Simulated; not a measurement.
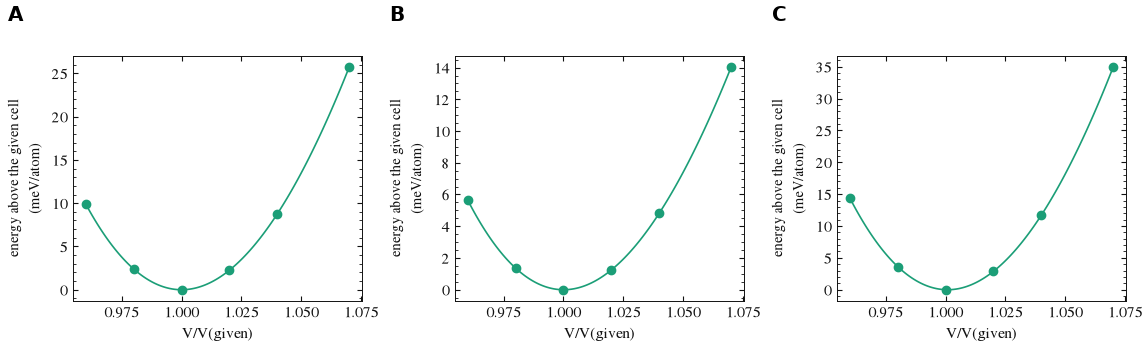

Each panel shows the energy above the given cell against V/V(given) for one of these solids: HfC, F-43m (No. 216), 15.9 Å³/atom; ScAs, Fm-3m (No. 225), 20.5 Å³/atom; SrHg, Pm-3m (No. 221), 31.1 Å³/atom.

Method: plane-wave density functional theory, PAW datasets, Gaussian smearing 0.05 eV: equation of state, the given cell scaled in volume with shape and atoms relaxed at each volume (as far as symmetry leaves them free); third-order Birch-Murnaghan fit. Level: r2SCAN, no spin polarisation.

Which panel belongs to which solid?

A is ScAs (energy above the given cell from 0.00 meV/atom to 25.72 meV/atom, V0 20.52 Å³/atom, B0 90.9 GPa); B is SrHg (energy above the given cell from 0.00 meV/atom to 14.03 meV/atom, V0 31.07 Å³/atom, B0 33.6 GPa); C is HfC (energy above the given cell from 0.00 meV/atom to 34.94 meV/atom, V0 15.88 Å³/atom, B0 164 GPa).

Time and hardware: 18 of the runs behind this (r2SCAN single point; inputs of 2 atoms) took 1.9 to 31 s of wall time each (median 5.2 s), on 2 threads of Arm Neoverse V1 (where recorded). Some hosts were shared with other jobs. The program was a development build.
